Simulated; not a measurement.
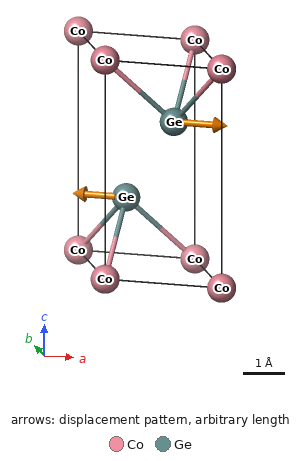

The lowest optical mode of crystalline CoGe$_{2}$ (a generated structure), space group P-3m1 (No. 164), at the zone centre. Displacements are drawn as orange arrows; their common scale and sign are arbitrary. A ball-and-stick model of the cell of the calculation, seen slightly off an axis.

These are results of an electronic-structure code, DFT PBE, scalar-relativistic, plane waves, PAW, not measurements.

Input
```yaml
crystal:
  lattice:
    - [3.0309722536, 0.0, 0.0]
    - [-1.5154861268, 2.6248989698, 0.0]
    - [0.0, 0.0, 5.6099630182]
  atoms:
    - { symbol: Co, position: [0.0, 0.0, 0.0] }
    - { symbol: Ge, position: [0.6666666667, 0.3333333333, 0.7011686597] }
    - { symbol: Ge, position: [0.3333333333, 0.6666666667, 0.2988313403] }
basis:
  ecutwfc: 420
kpoints:
  mp_grid: { grid: [18, 18, 8] }
hamiltonian:
  xc: pbe
scf:
  occupations: { method: fermi_dirac, width: 0.15 }
output:
  eigenvalues: true
phonons:
  method: dfpt
  eigenvectors: true
```

Command:
```bash
dft run input.yaml --threads 1 --pin off --max-ram 2560MiB --backend cpu --events-out ev --progress --plain --runs-dir out
```

The frequencies depend somewhat on the k-mesh and the smearing.

### Is the structure stable against all modes at this point?

Yes: this softest mode has a real frequency, and so have all others here. That speaks for this wave vector alone: the rest of the zone isn't judged here. This is the E_g mode (doubly degenerate; one member of the set is drawn) at 102 cm⁻¹, the lowest optical level, Raman-active by symmetry. The Co atoms stay at rest; atoms of one kind move against one another, with no net shift of their sublattice.

The PBE phonon run behind this took 5.3 min of wall time on one thread of AMD EPYC 9R45 (Zen 5), with a peak memory of 2.2 GiB. The host was shared, so the time is rough. The program was a development build.
